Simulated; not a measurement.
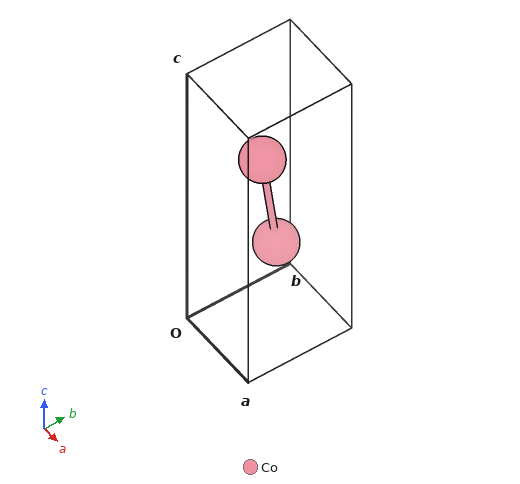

One unit cell is drawn above. Crystal: Co, the input geometry of an electronic-structure calculation (not necessarily at equilibrium); the starting structure was generated, so it need not be a known form of this composition. Symmetry computed with spglib at a tolerance of 0.002 Å; standard conventional cell.

```yaml
crystal:
  lattice:
    - [2.46242, 0.00000, 0.00000]
    - [-1.23121, 2.13252, 0.00000]
    - [0.00000, 0.00000, 3.97347]
  atoms:
    - { symbol: Co, position: [0.66667, 0.33333, 0.75000] }
    - { symbol: Co, position: [0.33333, 0.66667, 0.25000] }
```

Question: What is its point group?

Answer: 6/mmm (D6h), order 24, hexagonal system: one sixfold axis, six twofold axes, seven mirror planes, an inversion centre.

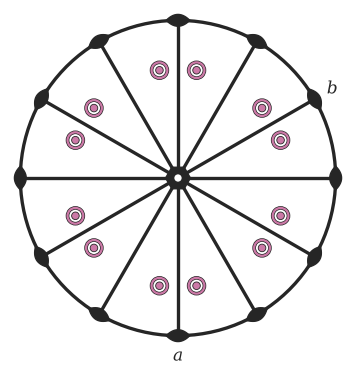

Stereographic projection: filled dots lie in the upper hemisphere, open rings in the lower; heavy lines are mirror planes (a heavy rim: a mirror in the plane of the page); lens, triangle, square and hexagon are 2-, 3-, 4- and 6-fold axes, a lens in an open square is −4, a triangle in an open hexagon −6; thin dashed diameters join the ends of axes that lie in the page; a small open circle marks inversion. The poles are one general form. The c axis points at the viewer.

Question: What does this class allow?

Answer: Class 6/mmm is centrosymmetric, so neither piezoelectric nor pyroelectric; it is not chiral. Its Laue class is 6/mmm.

Time and hardware: the run behind this (2 atoms in its input) needed 95 s (wall time) on 2 threads of Intel Xeon 6975P-C (Granite Rapids). The host was shared, so the time is rough. The program was a development build.
